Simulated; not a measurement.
# CaSnO3: from a guess to a relaxed structure

The task: take a trial cell of CaSnO3 to zero force and stress.

Program: an electronic-structure code. Level of theory: DFT PBE, scalar-relativistic, plane waves, PAW. These are calculated values, not measurements.

### 1 The system as given

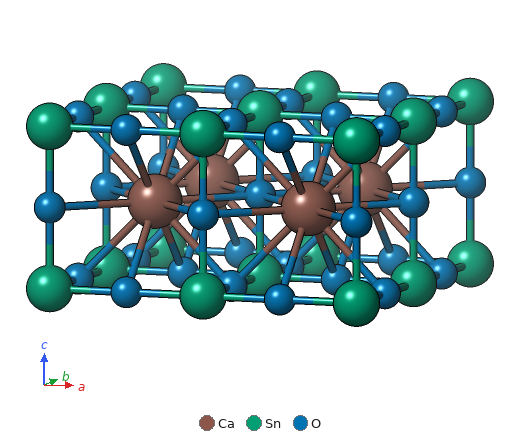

Start, viewed slightly off an axis; calcium brown, tin teal, oxygen blue. 2×2×1 cells are drawn. Atoms on the faces are drawn again on the opposite ones.

Coordinates:

```cif
data_structure
_symmetry_space_group_name_H-M 'Pm-3m'
_symmetry_Int_Tables_number 221
_cell_length_a 4.0048
_cell_length_b 4.0048
_cell_length_c 4.0048
_cell_angle_alpha 90.000
_cell_angle_beta 90.000
_cell_angle_gamma 90.000
_cell_volume 64.23
loop_
_atom_site_label
_atom_site_type_symbol
_atom_site_symmetry_multiplicity
_atom_site_Wyckoff_symbol
_atom_site_fract_x
_atom_site_fract_y
_atom_site_fract_z
_atom_site_occupancy
Ca1 Ca 1 b 0.50000 0.50000 0.50000 1
Sn1 Sn 1 a 0.00000 0.00000 0.00000 1
O1 O 3 d 0.00000 0.00000 0.50000 1
```

A structure generator made this guess: species swapped into a database cell of TiCdO3 (Pm-3m, No. 221), with Ca on the Ti sites and Sn on the Cd sites. The dimensions are guesses.

### 2 The guess as it stands, on a coarse mesh

input.yaml reads:

```yaml
crystal:
  lattice:
    - [4.00481003, 0.0, 0.0]
    - [0.0, 4.00481003, 0.0]
    - [0.0, 0.0, 4.00481003]
  atoms:
    - { symbol: Ca, position: [0.5, 0.5, 0.5] }
    - { symbol: Sn, position: [0.0, 0.0, 0.0] }
    - { symbol: O, position: [0.0, 0.0, 0.5] }
    - { symbol: O, position: [0.5, 0.0, 0.0] }
    - { symbol: O, position: [0.0, 0.5, 0.0] }
basis:
  ecutwfc: 420
kpoints:
  mp_grid: { grid: [4, 4, 4] }
hamiltonian:
  xc: pbe
scf:
  occupations: { method: gaussian, width: 0.1 }
  lower_state_search: "off"
output:
  forces: true
  stress: true
  eigenvalues: true
```

Started as:

```sh
> dft run input.yaml --threads 1 --pin off --max-ram 2560MiB --backend cpu --events-out ev --progress --plain --runs-dir out
```

Output:

```text
Warning: RAYON_NUM_THREADS=1 ignored (pool sized by the plan → 1); use --threads N
Engine: dft, x86_64-unknown-linux-gnu
Pseudopotentials: kind: paw
Pseudopotential: Ca, paw, valence charge 10, recommended cutoff 420 eV (normal), Ca.paw
Pseudopotential: Sn, paw, valence charge 14, recommended cutoff 420 eV (normal), Sn.paw
Pseudopotential: O, paw, valence charge 6, recommended cutoff 420 eV (normal), O.paw
Functional definition: PBE
  parameter kappa = 0.804
  parameter beta = 0.06672455060314922
  exchange = pbe_x(kappa = kappa, mu = beta*pi^2/3)
  correlation = pbe_c(beta = beta)
Crystal: 5 atoms, lattice volume = 64.231 Å³
Basis set: ecut = 420 eV, 1237 PW (Γ), exchange–correlation on 54×54×54 points (8 copies of the dense FFT grid, shifted against one another)
Bands: 26, of which v1, the nominal top of the filled ones, is band 21 counted from 1 (20 counted from 0)
Symmetry: 48 space group operations
Space group: Pm-3m (ITA 221), of the structure as read, at distance tolerance 4.0e-5 Å
k-points: 10 of 64
Non-local potential: Ca, projectors of the file, l = 0: 3, l = 1: 2, l = 2: 2
Non-local potential: Sn, projectors of the file, l = 0: 2, l = 1: 2, l = 2: 2, l = 3: 2
Non-local potential: O, projectors of the file, l = 0: 2, l = 1: 2, l = 2: 1
PAW form: soft (Blöchl's): semilocal exchange-correlation on the pseudo side does not see the compensation charge
PAW one-centre angular grid: Ca, 110 points (default); XC on 64 Gauss nodes
PAW one-centre angular grid: Sn, 590 points (default); XC on 64 Gauss nodes
PAW one-centre angular grid: O, 110 points (default); XC on 64 Gauss nodes
Initial density: superposition of atomic densities (neutral atoms: chi_scale 0, normalization atom), corrected by the library's trained network
Initial wavefunctions: pseudopotential atomic-orbital guess
Functional: x = pbe(κ = 0.804, μ = 0.2195149727645171), c = pbe(β = 0.06672455060314922)
SCF iter   1: F=—  HF=-9546.121299 eV  |F-HF|=—  |Δ(HF+E_count)|=         —  Δρ=1.12e-3  dr2=4.85e-4  ethr=1.77e-3  ⟨swp⟩=6.8  Hψ=1279  notcnv=0
preconditioner: auto → Resta (q_TF=auto, 2.542 Å⁻¹)  ε∞=3.8  [insulator: Δε(μ)=1.959 eV  Ē_g=17.532 eV  σ=0.100 eV  W_gap=1.00  n_scr=18 (ndim 8)  ℏωp=29.3 eV  f_vac=0.002  D(μ)=0.00/eV (n_scr^D=0)  ε∞_Penn≈3.8]
SCF iter   2: F=—  HF=-9546.121764 eV  |F-HF|=—  |Δ(HF+E_count)|=   4.64e-4  Δρ=5.03e-4  dr2=1.31e-4  ethr=1.15e-6  ⟨swp⟩=2.7  Hψ=595  notcnv=0  defer=2
SCF iter   3: F=—  HF=-9546.121930 eV  |F-HF|=—  |Δ(HF+E_count)|=   1.66e-4  Δρ=2.01e-4  dr2=1.35e-5  ethr=3.12e-7  ⟨swp⟩=2.0  Hψ=437  notcnv=0
automatic band count: iteration 3 solves 25 bands in place of 26: the levels show a gap, and the empty bands left out lie too high to hold charge; the band table lists the bands solved (type scf.n_extra_bands for more)
SCF iter   4: F=—  HF=-9546.122414 eV  |F-HF|=—  |Δ(HF+E_count)|=   4.84e-4  Δρ=6.93e-5  dr2=4.40e-6  ethr=3.21e-8  ⟨swp⟩=2.1  Hψ=431  notcnv=0
SCF iter   5: F=—  HF=-9546.122414 eV  |F-HF|=—  |Δ(HF+E_count)|=   1.69e-7  Δρ=1.70e-5  dr2=1.42e-7  ethr=1.05e-8  ⟨swp⟩=2.0  Hψ=437  notcnv=0
SCF iter   6: F=-9546.122414 eV  HF=-9546.122414 eV  |F-HF|=2.55e-8  |Δ(HF+E_count)|=   8.40e-8  Δρ=6.96e-6  dr2=4.12e-8  ethr=2.38e-10  ⟨swp⟩=6.6  Hψ=1068  notcnv=0
SCF 1 converged in 6 iterations: F = -9546.122414 eV  dr2 = 4.12e-8
SCF converged after 6 iterations
Free energy (F): -9546.122414 eV
Harris-Foulkes:  -9546.122414 eV  (|F-HF|=2.55e-8)
Internal energy: -9546.122414 eV  (E = F + TS)
E sigma→0 (E₀):  -9546.122414 eV
Fermi energy:    10.088350 eV
--- Per-component energies (eV) ---
  E_band       = -163.420368
  E_kinetic    = 997.314928
  E_local      = -2447.647107  (includes V_loc(G=0)·N_el)
  E_nonlocal   = 178.914999
  E_hartree    = 1102.725427
  E_xc         = -740.228388
  E_vxc        = -549.723366  (∫ρ·V_xc dr)
  E_paw        = -5482.634134  (= ΣΔE_a)
  E_vpaw       = -547.741819  (= ΣTr[D̂ρ^β])
  E_aug_tail   = 0.007267  (compensation charges beyond the density's cutoff)
  E_ewald      = -3154.575407
  E_smearing   = -0.000000  (= −TS)
  E_closure    = -0.000000  (closes the sum)
  Σ components = -9546.122414   (vs F -9546.122414, Δ=0.00e0)
--- Forces (eV/Å), atoms counted from 1 ---
  atom   1  Ca     0.00000000    -0.00000000     0.00000000
  atom   2  Sn    -0.00000000     0.00000000    -0.00000000
  atom   3  O      0.00000000    -0.00000000     0.00000000
  atom   4  O      0.00000000    -0.00000000     0.00000000
  atom   5  O      0.00000000     0.00000000     0.00000000
  max |Σ_I F_I| component: 4.33e-29 eV/Å
--- Stress (GPa, compression-positive) ---
        7.015440       0.000000       0.000000
        0.000000       7.015440       0.000000
        0.000000       0.000000       7.015440
  P = ⅓ Tr σ = 7.0154 GPa (70.154 kbar)
--- Band table (eV; the first three rows and the last of 10) ---
  k-point 0: bands = ["-30.5228", "-11.5887", "-11.5887", "-11.4704", "-11.4704", "-11.4704", "-10.4363", "-10.4363", "-10.4363", "-9.3094", "-5.4799", "-5.4799", "3.8880", "3.8880", "3.8880", "7.9891", "7.9891", "7.9891", "8.0911", "8.0911", "8.0911", "11.0679", "13.6630", "13.6630", "14.2910"]
  k-point 1: bands = ["-30.5209", "-11.6362", "-11.5860", "-11.4703", "-11.4703", "-11.3071", "-10.4436", "-10.4436", "-10.4359", "-8.9669", "-6.3395", "-5.4676", "4.0183", "4.0183", "4.2304", "7.0626", "7.6315", "7.8202", "7.8202", "7.9854", "7.9854", "12.8942", "14.1936", "14.2945", "14.8876"]
  k-point 2: bands = ["-30.5189", "-11.7223", "-11.5832", "-11.4704", "-11.4704", "-11.0789", "-10.4508", "-10.4508", "-10.4354", "-8.0130", "-7.7961", "-5.4552", "4.1574", "4.1574", "4.6689", "6.2158", "7.3253", "7.6633", "7.6633", "7.8741", "7.8741", "14.7993", "14.8912", "14.9554", "14.9943"]
  k-point 9: bands = ["-30.5119", "-11.5376", "-11.5376", "-11.5376", "-10.7963", "-10.7963", "-10.4659", "-10.4659", "-10.4659", "-7.7279", "-7.7279", "-7.7279", "-0.1041", "6.1018", "6.1018", "6.1018", "8.5337", "8.5337", "9.1033", "9.1033", "9.1033", "14.1040", "14.1040", "14.1040", "15.7187"]
```

It took 2.2 s on 1 thread of AMD EPYC 7R43 (Zen 3), shared host; peak memory 0.36 GiB.

The probe gives pressure 7.0 GPa, largest force 0.00 eV/Å, gap on this mesh 1.96 eV. A guess like this is first relaxed loosely on the coarse mesh.

### 3 Coarse relaxation

Edit input.yaml of step 2 so:

```diff
@@ -24 +24,6 @@
   eigenvalues: true
+relax:
+  adjacent_minimum: "off"
+  f_tol: 0.04
+  max_steps: 70
+  cell: { stress_tol: 0.4 }
```

Started as:

```sh
> dft run input.yaml --threads 1 --pin off --max-ram 2560MiB --backend cpu --events-out ev --progress --plain --runs-dir out
```

Output, cut to the lines that bear on the results:

```text
Warning: RAYON_NUM_THREADS=1 ignored (pool sized by the plan → 1); use --threads N
[...]
[... 5 set-up lines as earlier in the session ...]
[...]
Crystal: 5 atoms, lattice volume = 64.231 Å³
Basis set: ecut = 420 eV, 1237 PW (Γ), exchange–correlation on 54×54×54 points (8 copies of the dense FFT grid, shifted against one another)
Bands: 26, of which v1, the nominal top of the filled ones, is band 21 counted from 1 (20 counted from 0)
[... 2 set-up lines as earlier in the session ...]
k-points: 10 of 64
[...]
  P = ⅓ Tr σ = 0.2436 GPa (2.436 kbar)
--- Band table (eV; the first three rows and the last of 10) ---
[... band rows left out ...]
[...]
--- Relaxed structure (3 steps of the walk, 3 accepted, 1 SCFs on fresh bases) ---
  F+E_penalty+E_count = -9546.18001041 eV   max|allowed force component| = 2.038e-29 eV/Å   (the final SCF, on the basis selected at the relaxed cell)
  cell:  # Å, volume = 66.9071 Å³
    - [4.05966977335045, 4.975319023000359e-34, 6.419766481290787e-35]
    - [6.2592723192585165e-34, 4.05966977335045, 6.419766481290786e-35]
    - [6.419766481290787e-35, 6.419766481290786e-35, 4.05966977335045]
  atoms:
    - { symbol: Ca, position: [0.49999999999999994, 0.49999999999999994, 0.49999999999999994] }
    - { symbol: Sn, position: [4.4082884559496725e-36, -5.209795447955698e-36, -3.0056512201456087e-37] }
    - { symbol: O, position: [4.408288455840325e-36, -4.207911707954546e-36, 0.49999999999999994] }
    - { symbol: O, position: [0.49999999999999994, -7.213562927936141e-36, 2.0037674798054713e-37] }
    - { symbol: O, position: [6.412055935798896e-36, 0.49999999999999994, -5.5103605700482735e-37] }
```

Run time: 7.8 s. Hardware: 1 thread of AMD EPYC 7R43 (Zen 3), shared host; peak memory 0.38 GiB.

Relaxation path:

| step | energy from step 1 (eV/cell) | largest force component (eV/Å) | pressure (GPa) | volume (Å³) |
| --- | --- | --- | --- | --- |
| 1 | 0.0000 | 0.0000 | 7.02 | 64.23 |
| 2 | -0.0448 | 0.0000 | -0.41 | 67.07 |
| 3 | -0.0457 | 0.0000 | -0.03 | 66.91 |
| 4 | -0.0576 | 0.0000 | 0.24 | 66.91 |

Step 1 is the start. Step 4 repeats the geometry before it on a plane-wave basis chosen anew for that cell, so its energy need not be comparable with the rows above.

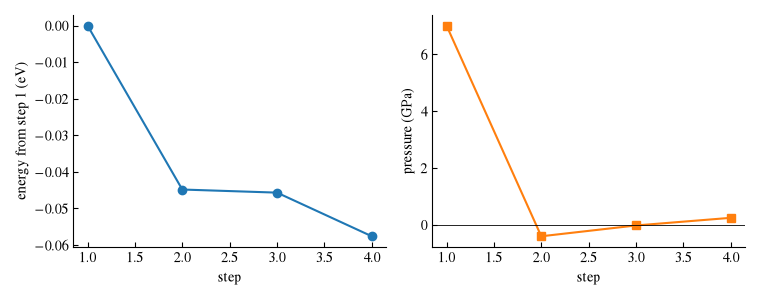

Energy and pressure along the relaxation.

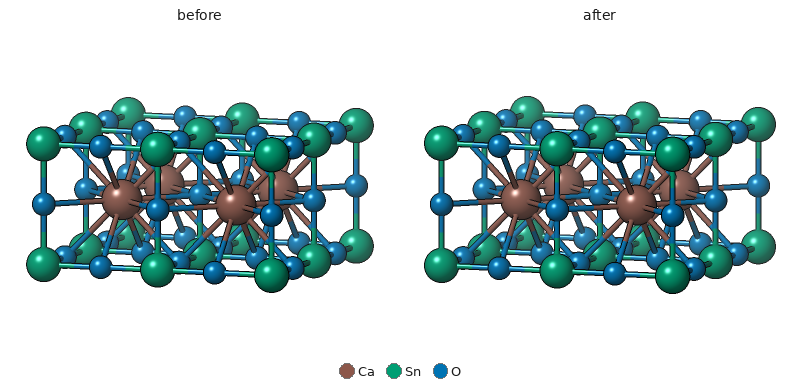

The structure before (left) and after (right) the relaxation, drawn at the same scale. The change is too small to see at this scale.

|  | before | after | change |
| --- | --- | --- | --- |
| a (Å) | 4.005 | 4.060 | +1.4 % |
| b (Å) | 4.005 | 4.060 | +1.4 % |
| c (Å) | 4.005 | 4.060 | +1.4 % |
| volume (Å³/atom) | 12.85 | 13.38 | +4.2 % |
| shortest distance (Å) | 2.002 | 2.030 | +1.4 % |
| space group (0.01 Å) | Pm-3m | Pm-3m | same |

The run keeps the 48 symmetry operations of the start, so it could not have lowered the symmetry.

### 4 Full relaxation

The end of the coarse run is made exact in the group found at a tolerance of 0.06 Å and reduced to its primitive cell.

input.yaml reads:

```yaml
crystal:
  lattice:
    - [4.0596697734, 0.0, 0.0]
    - [0.0, 4.0596697734, 0.0]
    - [0.0, 0.0, 4.0596697734]
  atoms:
    - { symbol: Ca, position: [0.5, 0.5, 0.5] }
    - { symbol: Sn, position: [0.0, 0.0, 0.0] }
    - { symbol: O, position: [0.0, 0.0, 0.5] }
    - { symbol: O, position: [0.5, 0.0, 0.0] }
    - { symbol: O, position: [0.0, 0.5, 0.0] }
basis:
  ecutwfc: 420
kpoints:
  mp_grid: { grid: [8, 8, 8] }
hamiltonian:
  xc: pbe
scf:
  occupations: { method: gaussian, width: 0.02 }
output:
  forces: true
  stress: true
  eigenvalues: true
relax:
  adjacent_minimum: "off"
  f_tol: 0.01
  max_steps: 80
  cell: { stress_tol: 0.05 }
```

Started as:

```sh
> dft run input.yaml --threads 1 --pin off --max-ram 2560MiB --backend cpu --events-out ev --progress --plain --runs-dir out
```

Output, cut to the lines that bear on the results:

```text
Warning: RAYON_NUM_THREADS=1 ignored (pool sized by the plan → 1); use --threads N
[...]
[... 5 set-up lines as earlier in the session ...]
[...]
Crystal: 5 atoms, lattice volume = 66.907 Å³
Basis set: ecut = 420 eV, 1357 PW (Γ), exchange–correlation on 60×60×60 points (8 copies of the dense FFT grid, shifted against one another)
Bands: 26, of which v1, the nominal top of the filled ones, is band 21 counted from 1 (20 counted from 0)
[... 1 set-up line as earlier in the session ...]
Space group: Pm-3m (ITA 221), of the structure as read, at distance tolerance 4.1e-5 Å
k-points: 35 of 512
[...]
        0.000000      -0.013387       0.000000
       -0.000000       0.000000      -0.013387
  P = ⅓ Tr σ = -0.0134 GPa (-0.134 kbar)
--- Band table (eV; the first three rows and the last of 35) ---
[... band rows left out ...]
[...]
--- Relaxed structure (2 steps of the walk, 2 accepted, 1 SCFs on fresh bases) ---
  F+E_penalty+E_count = -9546.18236317 eV   max|allowed force component| = 6.740e-30 eV/Å   (the final SCF, on the basis selected at the relaxed cell)
  cell:  # Å, volume = 67.0411 Å³
    - [4.062378946947954, 1.6049416203226965e-35, 0.0]
    - [6.419766481290786e-35, 4.062378946947954, 4.012354050806741e-36]
    - [1.6049416203226965e-35, 4.012354050806741e-36, 4.062378946947954]
  atoms:
    - { symbol: Ca, position: [0.5, 0.5, 0.5] }
    - { symbol: Sn, position: [4.032447327256666e-35, 2.7673658128232024e-36, -3.558041759344117e-36] }
    - { symbol: O, position: [8.697435411730064e-36, -9.092773384990522e-36, 0.5] }
    - { symbol: O, position: [0.5, 4.7440556791254906e-36, 2.3720278395627446e-36] }
    - { symbol: O, position: [-1.5022842983897384e-35, 0.5, -3.558041759344117e-36] }
```

It took 14 s on 1 thread of AMD EPYC 7R43 (Zen 3), shared host; peak memory 0.43 GiB.

Step by step:

| step | E - E(step 1) (eV/cell) | largest force component (eV/Å) | pressure (GPa) | volume (Å³) |
| --- | --- | --- | --- | --- |
| 1 | 0.0000 | 0.0000 | 0.29 | 66.91 |
| 2 | 0.0004 | 0.0000 | -0.03 | 67.04 |
| 3 | -0.0001 | 0.0000 | -0.01 | 67.04 |

Step 1 is the start. Step 3 repeats the geometry before it on a plane-wave basis chosen anew for that cell, so its energy need not be comparable with the rows above.

|  | before | after | change |
| --- | --- | --- | --- |
| a (Å) | 4.060 | 4.062 | +0.1 % |
| b (Å) | 4.060 | 4.062 | +0.1 % |
| c (Å) | 4.060 | 4.062 | +0.1 % |
| volume (Å³/atom) | 13.38 | 13.41 | +0.2 % |
| shortest distance (Å) | 2.030 | 2.031 | +0.1 % |
| space group (0.01 Å) | Pm-3m | Pm-3m | same |

Forces and stress were held to the start's 48 operations: a distortion of lower symmetry was not tested.

[end of part 1 of 2]
